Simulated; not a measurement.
# Thickness series of a W/AlN/W junction, part 3 of 7

How fast does the current through W/AlN/W fall with each added layer? Both electrodes are W bcc(001); the barrier is AlN zinc blende(001) (N and N faces). In the first transport cell, after relaxation, the nearest pair of electrode and barrier is W–N at 2.52 Å, at a slant, at the lower face and W–N at 2.52 Å, at a slant, at the upper one. All share a net of side 3.17 Å, which strains the lower electrode by +0.0 % and the barrier by +1.9 %, against typed lattice constants near PBE's. The first steps treat the bulk electrodes alone.

PBE DFT, plane waves, PAW files (the session's first sound run).

So far. Step 3 (Relaxation): The largest force component on a free atom ends at 0.0091 eV/Å. At one or more of this run's solves the program warned of density in the dipole ramp over its bound, where dipole, forces and levels can be off.

## (4) The open system: T(E)

This step: PBE DFT, plane waves, PAW files; ballistic transmission by layer matching between semi-infinite leads.

System of this step: W/AlN/W. The cell holds 31 atoms: 22 W, 5 N and 4 Al. Cell: a = 3.170 Å, b = 3.170 Å, c = 56.897 Å, α = 90.0°, β = 90.0°, γ = 90.0°. Regions: left electrode, 11 atoms (11 W); barrier, 9 atoms (5 N and 4 Al); right electrode, 11 atoms (11 W). Vacuum lies along c.

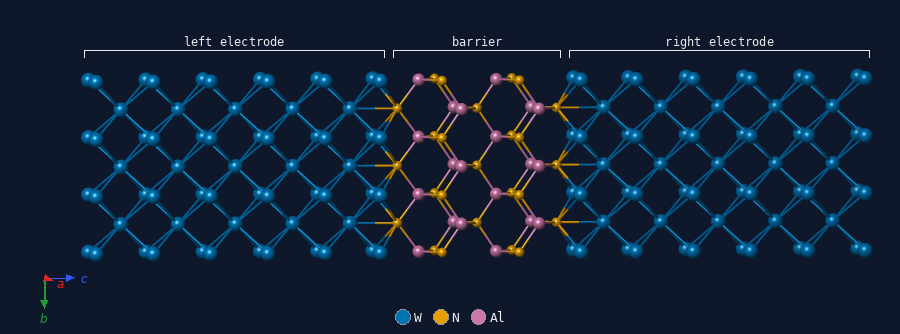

The cell of this step (tungsten blue, nitrogen orange, aluminium pink). 1×3×1 cells are drawn. Some periodic images of atoms are drawn too.

The relaxed core is set between ideal electrode layers (this cell holds 9 atomic planes between the electrodes; where that differs from the relaxed slab, whole periods were copied in or cut out without a new relaxation), which the solver continues as semi-infinite leads. A wide energy window on a coarse mesh (10×10) shows where the Fermi level lies against the barrier's bands; the projected density of states shows how far the metals' states reach in.

Contents of input.yaml:

```yaml
crystal:
  lattice:
    - [3.17, 0.0, 0.0]
    - [0.0, 3.17, 0.0]
    - [0.0, 0.0, 56.896960436]
  atoms:
    - { symbol: W, position: [0.0, 0.0, 0.1230294193] }
    - { symbol: W, position: [0.5, 0.5, 0.1510975489] }
    - { symbol: W, position: [0.0, 0.0, 0.1791656786] }
    - { symbol: W, position: [0.5, 0.5, 0.2072338083] }
    - { symbol: W, position: [0.0, 0.0, 0.235301938] }
    - { symbol: W, position: [0.5, 0.5, 0.2633700676] }
    - { symbol: W, position: [0.0, 0.0, 0.2914381973] }
    - { symbol: W, position: [0.5, 0.5, 0.319506327] }
    - { symbol: W, position: [0.0, 0.0, 0.3475744567] }
    - { symbol: W, position: [0.5, 0.5, 0.3756425864] }
    - { symbol: W, position: [0.0, 0.0, 0.4016921772] }
    - { symbol: "N", position: [0.5, 0.5, 0.4219654193] }
    - { symbol: Al, position: [0.5, 0.0, 0.4428862313] }
    - { symbol: "N", position: [0.0, 0.0, 0.4621198834] }
    - { symbol: Al, position: [0.0, 0.5, 0.4811028082] }
    - { symbol: "N", position: [0.5, 0.5, 0.499999999] }
    - { symbol: Al, position: [0.5, 0.0, 0.5188971902] }
    - { symbol: "N", position: [0.0, 0.0, 0.5378801166] }
    - { symbol: Al, position: [0.0, 0.5, 0.557113769] }
    - { symbol: "N", position: [0.5, 0.5, 0.5780345792] }
    - { symbol: W, position: [0.0, 0.0, 0.5983078217] }
    - { symbol: W, position: [0.5, 0.5, 0.6243574136] }
    - { symbol: W, position: [0.0, 0.0, 0.6524255433] }
    - { symbol: W, position: [0.5, 0.5, 0.680493673] }
    - { symbol: W, position: [0.0, 0.0, 0.7085618027] }
    - { symbol: W, position: [0.5, 0.5, 0.7366299324] }
    - { symbol: W, position: [0.0, 0.0, 0.764698062] }
    - { symbol: W, position: [0.5, 0.5, 0.7927661917] }
    - { symbol: W, position: [0.0, 0.0, 0.8208343214] }
    - { symbol: W, position: [0.5, 0.5, 0.8489024511] }
    - { symbol: W, position: [0.0, 0.0, 0.8769705807] }
kpoints:
  mp_grid: { grid: [8, 8, 1] }
scf:
  occupations: { method: fermi_dirac, width: 0.1 }
  max_iter: 150
hamiltonian:
  xc: pbe
output:
  transmission:
    kmesh: [10, 10]
    e_range: [-4, 2]
    de: 0.1
    leads: [[4, 5], [25, 26]]
  dos: { projected: true, e_range: [-6, 5], de: 0.05 }
  write_potential: true
  write_density: true
  volumetric_format: npy
  elf: true
```

The run is started by

```bash
dft run input.yaml --threads 4 --pin off --max-ram 12288MiB --backend cpu --events-out ev --progress --plain --runs-dir out
```

Numbers of over 12 decimals in the logs are rounded to 6 here.

What it wrote:

```text
[...]
Crystal: 31 atoms, lattice volume = 571.752 Å³
Basis set: ecut = 420 eV, 11247 PW (Γ)
Bands: 207, of which v1, the nominal top of the filled ones, is band 173 counted from 1 (172 counted from 0)
Symmetry: 8 space group operations
[...]
k-points: 15 of 64
[...]
SCF iter   1: F=—  HF=-232536.431360 eV  |F-HF|=—  |Δ(HF+E_count)|=         —  Δρ=8.91e-3  dr2=2.08e1  ethr=1.77e-3  ⟨swp⟩=7.8  Hψ=14146  notcnv=0
[...]
SCF iter  10: F=-232536.200735 eV  HF=-232536.200735 eV  |F-HF|=8.88e-9  |Δ(HF+E_count)|=   2.53e-9  Δρ=1.01e-6  dr2=1.85e-8  ethr=2.90e-11  ⟨swp⟩=7.8  Hψ=8709  notcnv=0
SCF 1 converged in 10 iterations: F = -232536.200735 eV  dr2 = 1.85e-8
[...]
transmission: 238 of 2376 steps passed
transmission: 476 of 2376 steps passed
[...]
transmission: 2376 of 2376 steps passed
WARN: The output density's exchange-correlation potential varies sharply where the density is thin. Do not read a vacuum level from v_tot or v_xc, or from such a field of the output density. On a cell that repeats whose density bears no net charge and no dipole along the vacuum's axis use v_es (v_loc + v_h of the components); under efield.dipole_correction with no amplitude use v_es + v_field, which holds any externa [...]
SCF converged after 10 iterations
Free energy (F): -232536.200735 eV
[...]
Internal energy: -232535.676896 eV  (E = F + TS)
E sigma→0 (E₀):  -232535.938815 eV
Entropy (-TS):   -0.523839 eV (-16.898 meV/atom)
Fermi energy:    14.442283 eV
[...]
--- Band table (eV; the first three rows and the last of 15) ---
  k-point 0: bands = [... 169 lower, 13.8321, 13.9178, 13.9178, 14.1859, 14.1862, 14.2613, 14.2613, 14.2770, ... 30 higher]
  k-point 1: bands = [... 169 lower, 13.8696, 14.2584, 14.2704, 14.3340, 14.3371, 14.5130, 14.5396, 14.5608, ... 30 higher]
  k-point 2: bands = [... 169 lower, 14.0577, 14.0850, 14.1590, 14.3598, 14.4044, 14.7587, 14.7619, 14.8199, ... 30 higher]
  k-point 14: bands = [... 169 lower, 14.7590, 14.7590, 14.8843, 16.1579, 16.3654, 16.3654, 16.5546, 16.6069, ... 30 higher]
--- Transmission ---
  basis      : 89 plane waves across, 66 finite elements along
  points     : 36, standing for a mesh of 10 x 10
  energies   : 61 from -4.000000 to 2.000000 eV about the Fermi level, 0.100000 eV apart; the leads are filled to 0.000000 eV, and channels, transmission and decay are at 0.000000 eV
  crystal 0  : W1, at the sites [4, 5], period 1.5970 Å, over 15.97 Å; its Hamiltonian steps by up to 67.2 meV: too much for a lead, lay more layers or, if its atoms are ordered, name the step of that order
    offset         : up to 0.0000 Å between an atom of the period and one for which it stands
    channels       : 1.260000e0 a spin
    conductance    : none, the energies end too early or step too widely for 300 K: set another output.transmission.e_range or a lower de, or, where they end at an eighth of basis.ecutwfc, a higher one
    slowest decay  : 0.0547 /Å at (0.2000, 0.3000)
[...]
channels       : 1.260000e0 a spin
[...]
slowest decay  : 0.0557 /Å at (0.2000, 0.3000)
  junction   : crystal 0 to crystal 1, 14.88 to 41.81 Å
    transmission   : 7.306292e-4 a spin
[...]
```

Elapsed: 2.6 min, on 4 threads of Intel Xeon Platinum 8559C (Emerald Rapids), shared host; peak memory 3.5 GiB.

In the SCF lines HF is the Harris–Foulkes energy and dr2 the Hartree energy of the density residual, in eV; the loop may stop once dr2 is under the threshold and the program's other checks hold. Hψ counts applications of the Hamiltonian.

Numbers from this step:

- free energy: -232536.2007 eV
- Fermi energy: 14.44 eV
- level to which the leads are filled: 0 eV from the Fermi level
- transmission at the Fermi level (a spin, zone mean): 7.31e-4
- channels of the lower lead: 1.26
- channels of the upper lead: 1.26
- potential step in the lower lead: 67.2 meV
- potential step in the upper lead: 30.3 meV

One spin. The transmission, zone mean by energy, zero at the Fermi level:

```csv
energy (eV),"transmission, zone mean"
-4.000,0.184
-3.900,0.196
-3.700,0.237
-3.500,0.0652
-3.400,0.126
-3.000,0.0406
-2.500,0.0117
-2.000,0.00398
-1.500,8.3e-4
-1.000,2.5e-4
-0.500,0.00121
0.000,7.3e-4
0.500,0.00386
1.000,0.0602
1.200,0.0679
1.500,0.0266
2.000,0.0932
```

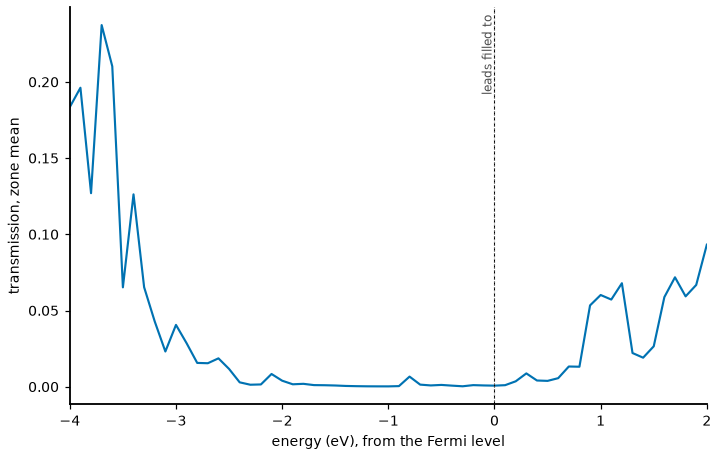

Transmission, zone mean against energy.

One spin. Open channels, zone mean against energy, zero at the Fermi level:

```csv
energy (eV),lower lead,upper lead
-4.000,0.87,0.87
-3.500,0.85,0.85
-3.000,2.01,2.17
-2.500,2.19,2.19
-2.000,3.35,3.35
-1.500,2.11,2.11
-1.000,1.38,1.38
-0.500,1.18,1.18
0.000,1.26,1.26
0.500,1.7,1.7
1.000,2.4,2.4
1.500,2.48,2.64
2.000,2.56,2.56
```

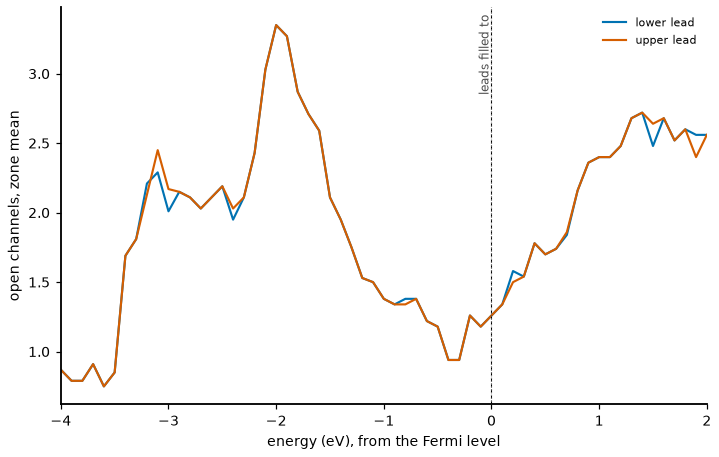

Open channels, zone mean, plotted against energy.

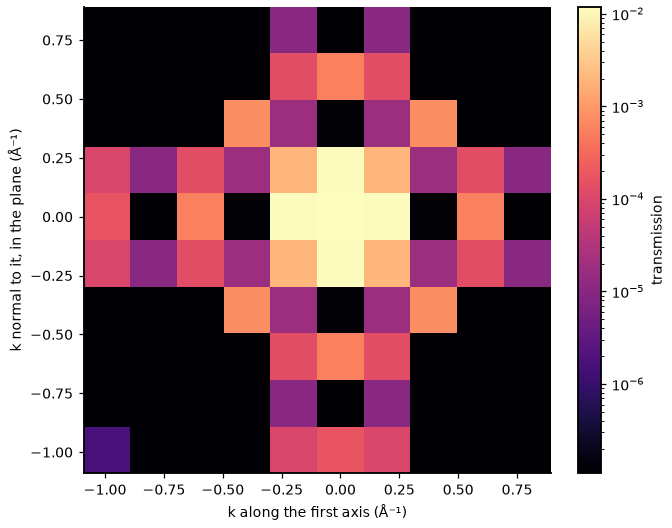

Transmission over k1 and k2. At 0.0000 eV from the Fermi level; zeros and values more than six decades under the largest are shown at that floor.

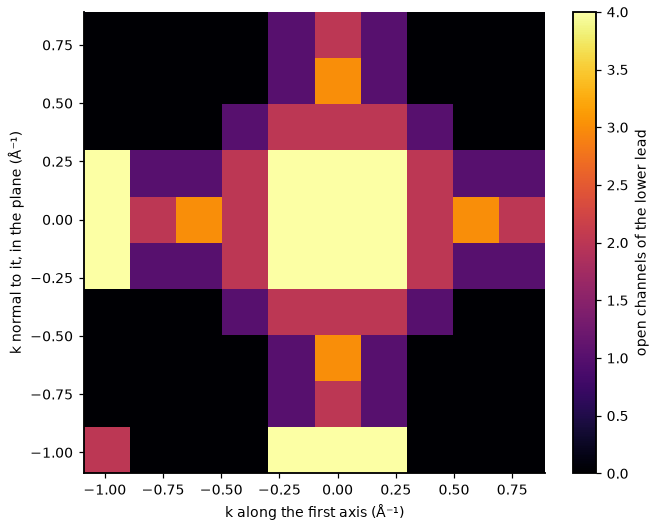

Open channels of the lower lead over k1 and k2. At 0.0000 eV from the Fermi level.

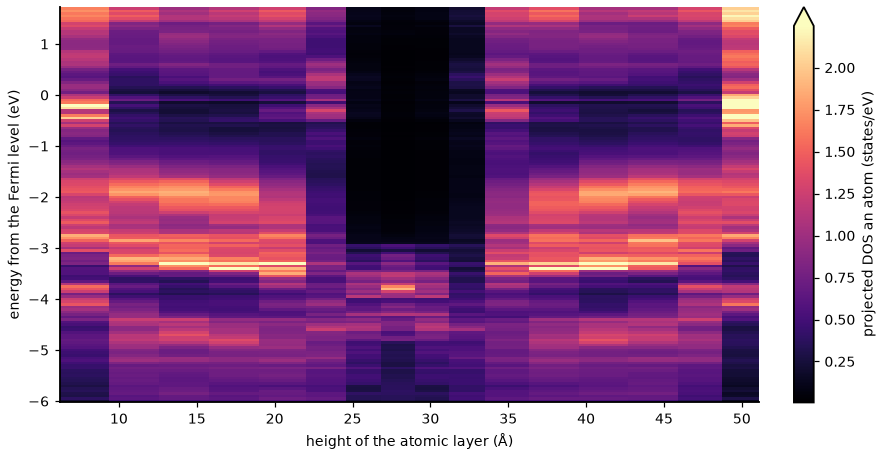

Projected DOS an atom over height of the atomic layer and energy from the Fermi level. Layers: W W W W W W W W W W W N Al N Al N Al N Al N W W W W W W W W W W W; projections on atoms miss part of the total, and the computed bands can run out at the top of the range; a column is the mean of 2 neighbouring layers, the last of those left over.

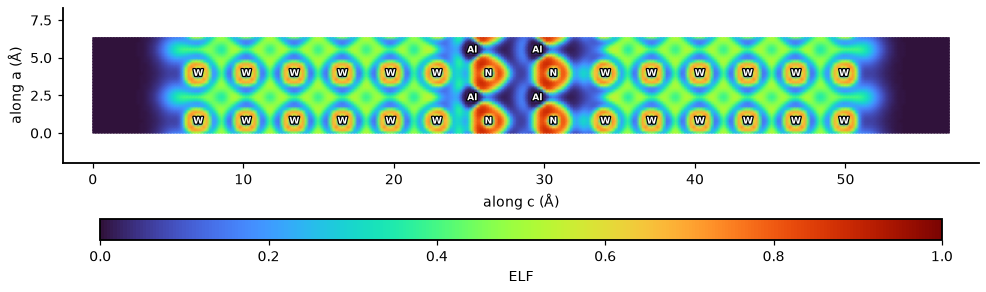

ELF in the ca plane at fractional y = 0.000, with atoms of W and Al and N within 0.2 Å of it. It is the smooth field of the valence electrons, not physical close to the nuclei. The map starts off the cell's origin, so that atoms lie inside it.

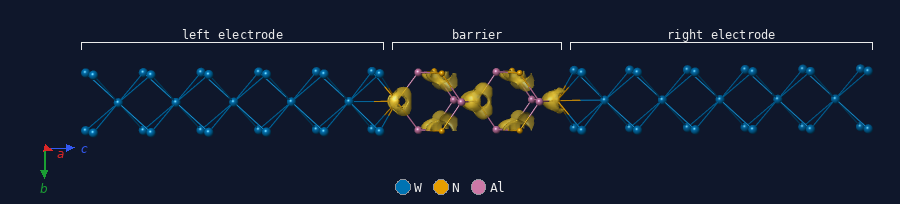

Surface of ELF = 0.81.

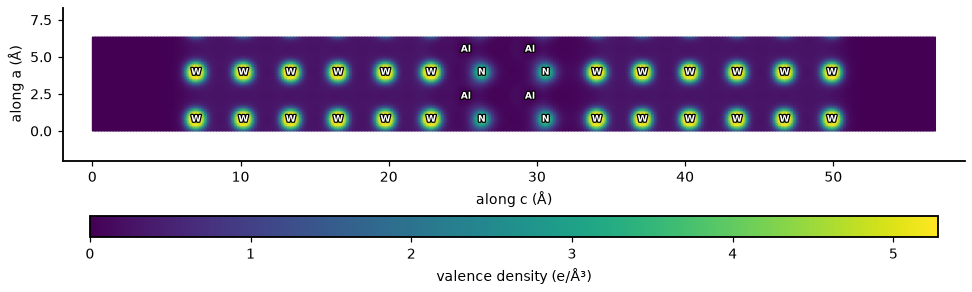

Valence density in the ca plane at fractional y = 0.000, with atoms of W and Al and N within 0.2 Å of it. It is the smooth field of the valence electrons, not physical close to the nuclei. The map starts off the cell's origin, so that atoms lie inside it.

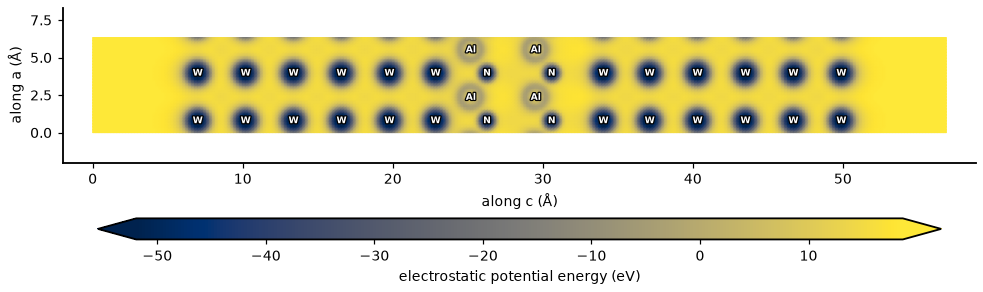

Electrostatic potential energy in the ca plane at fractional y = 0.000, with atoms of W and Al and N within 0.2 Å of it. With pseudopotentials it is smooth inside the atoms' cores, unlike the true potential. The map starts off the cell's origin, so that atoms lie inside it.

At the Fermi level the transmission is 7.3e-4, as a zone mean for one spin on this coarse mesh. At the Fermi level the layers of this cell's barrier hold from 0.024 to 0.28 states an eV and atom. In the worse lead the potential repeats within 67 meV, which the program flags as too much for a lead, so G carries that doubt.

[end of part 3 of 7]

[Logs are printed without paths, hosts, clocks, repeated set-up lines and the standing remarks that a program may print on its own settings, such as how far it seeks lower states.]

[Hosts, paths, dates, database ids (printed as entryN), source tags and the programs' standing remarks are cut or masked in the printed files.]
